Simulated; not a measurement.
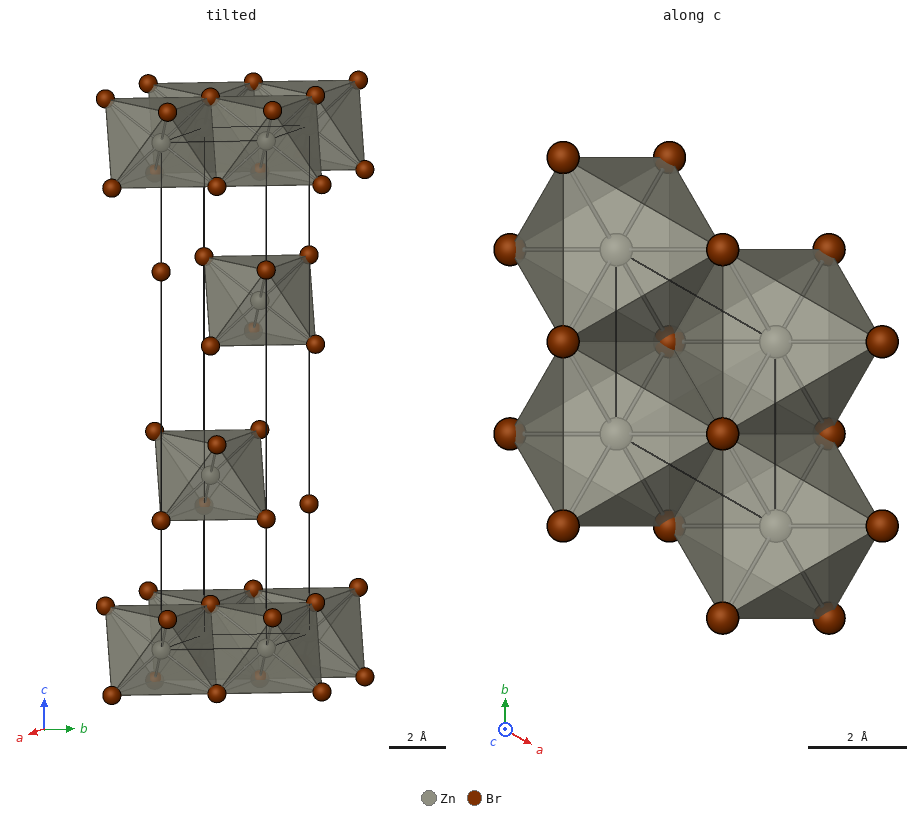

The image is a polyhedral drawing of a crystal, viewed slightly off an axis and along the c axis. The frame is the conventional unit cell; atoms at its boundary are shown with their periodic copies. A few atoms beyond the faces are included.

ZnBr2, cadmium chloride (CdCl₂) type, space group R-3m (No. 166), a = 3.794 Å, b = 3.794 Å, c = 18.447 Å, α = 90.00°, β = 90.00°, γ = 120.00°. The structure comes from a structure type filled with these elements by a generator (whether the compound takes this form wasn't checked). The cell was then strained or its atoms displaced on purpose. It was the input of a calculation with the program.

This one geometry was computed with an electronic-structure code (DFT, plane waves, PAW) at three levels of theory: HSE06, PBE and r2SCAN.

### Which level gives the highest pressure at this volume, and what does that say about its equilibrium volume?

Highest: PBE (1.4 GPa), which points to the largest equilibrium volume. Lowest, with the smallest volume: r2SCAN (-0.2 GPa). Levels within 0.5 GPa of each other can't be told apart.

### How does the band gap change with the level of theory?

PBE: a gap of 3.09 eV, indirect; r2SCAN: a gap of 3.68 eV, indirect; HSE06: a gap of 4.38 eV, indirect.

### Collect the results in a table.

| level | cutoff (eV) | k-mesh of the run's cell | gap (eV) | pressure (GPa) |
| --- | --- | --- | --- | --- |
| HSE06 | 420 | 6×6×6 | 4.38 | 0.4 |
| PBE | 420 | 8×8×8 | 3.09 | 1.4 |
| r2SCAN | 500 | 8×8×8 | 3.68 | -0.2 |

Gaps are taken on the k-mesh, the band path or extra points of each run.

Wall-clock times with 3 atoms in the input: PBE single point, 1.8 s; r2SCAN single point, 4 s; HSE06 single point, 1.7 min. They ran on 4 threads (processor not recorded). The times give a sense of scale, and aren't a controlled comparison. The program was a development build.
